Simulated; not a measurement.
System: C (space group Im-3m).

Method: plane-wave DFT, scalar-relativistic PAW made under PBE with cores redone for the functional, no dispersion; the given relaxed cell is scaled uniformly, energy at zero smearing counts from the unscaled cell, pressure at the given Fermi-Dirac smearing is positive in compression. All runs: no spin polarisation.

| setting | value |
| --- | --- |
| smearing width | 0.1 eV |
| k mesh | 21×21×21 |

Settings that differ: r2SCAN: wave cutoff 500 eV; PBE: wave cutoff 420 eV; V(given) differs: r2SCAN 6.81 Å³/atom, PBE 6.69 Å³/atom.

Predict the energy change per atom against V/V(given), with one curve for each functional. The cases: r2SCAN; PBE.

The fitted equilibrium volumes, smallest first, are PBE 6.669, r2SCAN 6.785 Å³/atom. The fitted bulk moduli, smallest first, are r2SCAN 180, PBE 186 GPa.

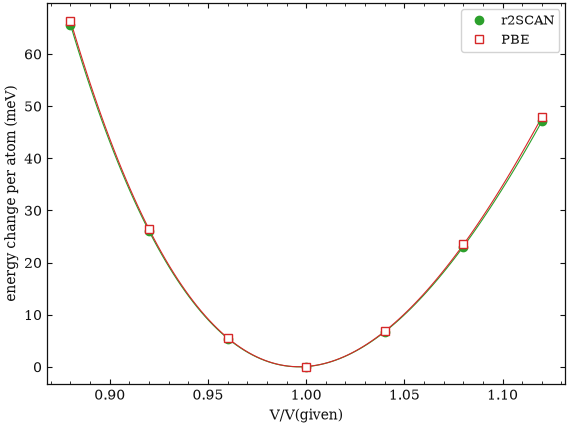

Time and hardware: 14 timed runs behind this took 1.9 to 5.8 s of wall time each (median 3 s), on one thread of Intel Xeon Platinum 8259CL (Skylake/Cascade Lake). The hosts were shared, so the times are rough. The program was a development build.
